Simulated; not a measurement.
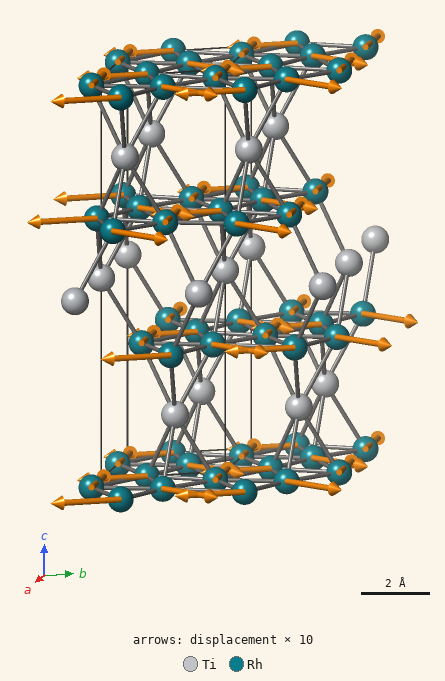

A relaxation of crystalline TiRh3 (a generated structure, set up in R32) (coarse preliminary run). The starting structure is drawn; orange arrows show the displacements (the part carried along by the change of the cell is left out), 10 times their true length.

A ball-and-stick model of the conventional cell (3 times the calculation's cell), repeated 2 × 2 × 1 with one cell outlined, seen slightly off an axis. Lengths and directions refer to the drawn axes.

Computed with DFT PBE, scalar-relativistic, plane waves, PAW. Settings: plane-wave cutoff 420 eV; k-point mesh 6 × 6 × 6; occupations gaussian; smearing width 0.1 eV; no spin polarisation; cell and atoms relaxed; force threshold 0.04 eV/Å; at most 70 steps.

Question: What did the optimiser do to the structure, and how much energy did it gain?

Answer: The largest moves relative to the cell, 0.22 Å, are those of Rh atoms. Ti stays in place. The volume changes by +34.3 %, with a = b 3.894 → 4.627 Å (+18.8 %), c 12.195 → 11.599 Å (−4.9 %). Near-neighbour distances that change, for instance: Rh–Rh 2.138 → 2.721 Å, Rh–Ti 2.378 → 2.491 Å, Rh–Rh 2.489 → 2.576 Å. Bond angles that change, for instance: Rh–Ti–Rh 117.8° → 101.9°, Rh–Ti–Rh 155.2° → 141.2°. The space group stays R32 (No. 155). Over 8 accepted moves (10 points after the start) the energy falls by 2640 meV per atom. The largest force component goes from 9.9 to 0.0015 eV/Å. Pressure: 150.78 GPa at the start and −0.05 GPa at the end. At 2 points the geometry stayed and the basis and grid were re-selected for the new cell (energy shift of 36.8 meV per atom at most each time). The run took 71 s on 1 thread of Intel(R) Xeon(R) Platinum 8259CL CPU @ 2.50GHz (Skylake/Cascade Lake), on a shared host, peak memory 0.44 GiB.
